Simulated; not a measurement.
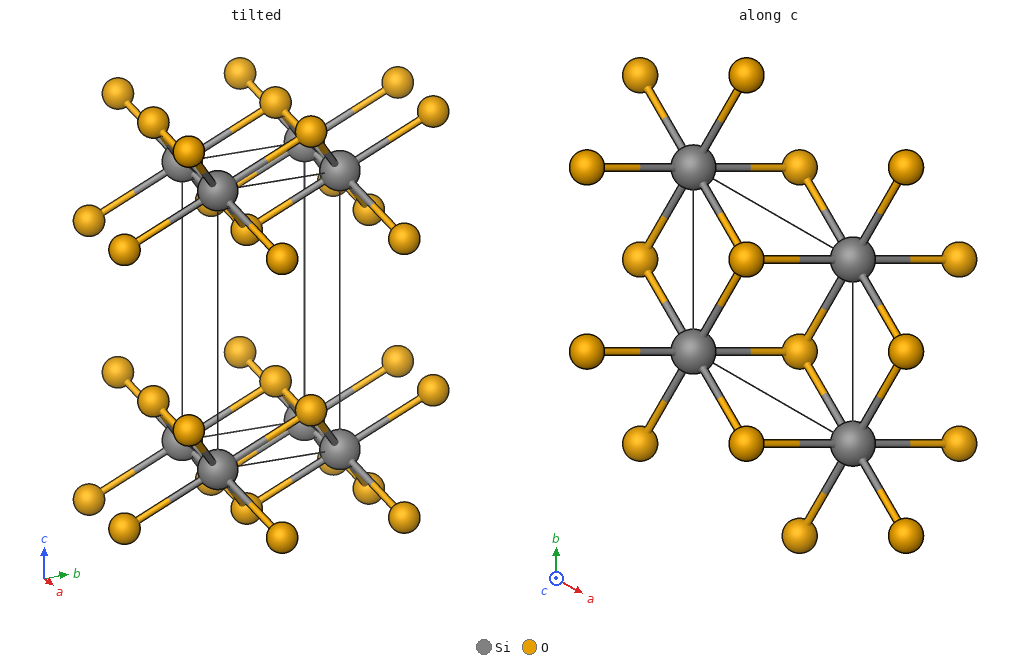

Ball-and-stick drawing of the structure, looking slightly off an axis and along the c axis. The simulation cell is drawn as a box. Some neighbours outside the box are added.

The run was set up as follows:
```yaml
crystal:
  lattice:
    - [2.6864556753, 0.0, 0.0]
    - [-1.3432278377, 2.3265388609, 0.0]
    - [0.0, 0.0, 4.6031815546]
  atoms:
    - { symbol: Si, position: [0.0, 0.0, 0.0] }
    - { symbol: O, position: [0.6666666667, 0.3333333333, 0.801085503] }
    - { symbol: O, position: [0.3333333333, 0.6666666667, 0.198914497] }
basis:
  ecutwfc: 420
kpoints:
  mp_grid: { grid: [6, 6, 4] }
  band_path:
    path:
      - [[0.0, 0.0, 0.0], [0.5, 0.0, 0.0], [0.33333333, 0.33333333, 0.0], [0.0, 0.0, 0.0], [0.0, 0.0, 0.5], [0.5, 0.0, 0.5], [0.33333333, 0.33333333, 0.5], [0.0, 0.0, 0.5]]
      - [[0.5, 0.0, 0.5], [0.5, 0.0, 0.0]]
      - [[0.33333333, 0.33333333, 0.5], [0.33333333, 0.33333333, 0.0]]
    npoints: 4
hamiltonian:
  xc: hse06
scf:
  occupations: { method: gaussian, width: 0.02 }
output:
  forces: true
  stress: true
  eigenvalues: true
  populations: true
  dos: { projected: true, de: 0.02 }
  bader: false
```
Run as:
```sh
dft run input.yaml --threads 1 --pin off --max-ram 2560MiB --backend cpu --events-out ev --progress --plain --runs-dir out
```

Electronic-structure method: DFT HSE06, scalar-relativistic, plane waves, PAW. Parameters: a kinetic-energy cutoff of 420 eV, k-points on a 6×6×4 grid, Gaussian smearing of 0.02 eV, no spin polarisation.

Question: Is the electronic structure metallic or gapped?

Answer: An insulator at this level, with a gap of 8.14 eV, indirect; the smallest direct gap is 8.39 eV.

Question: Which way would the volume go on relaxing?

Answer: The computed pressure is -6.2 GPa (stretched: it would shrink). The stress isn't hydrostatic: its largest component is 7.1 GPa in size.

Origin of the cell: a structure type filled with these elements by a generator (whether the compound takes this form wasn't checked). Earlier steps of the study may have refined or changed the cell and positions. The program was used for an electronic-structure calculation on it.

At this level of theory the cell isn't at rest (stretched, at -6 GPa and forces up to 0.7 eV/Å), so its distances can differ from those at equilibrium, the more so the softer the solid.

Time and hardware: the HSE06 single point behind this (3 atoms in its input) took 76 s (wall time) on one thread of Intel Xeon 6975P-C (Granite Rapids), with a peak memory of 0.7 GiB. The host was shared with other jobs. The program was a development build.
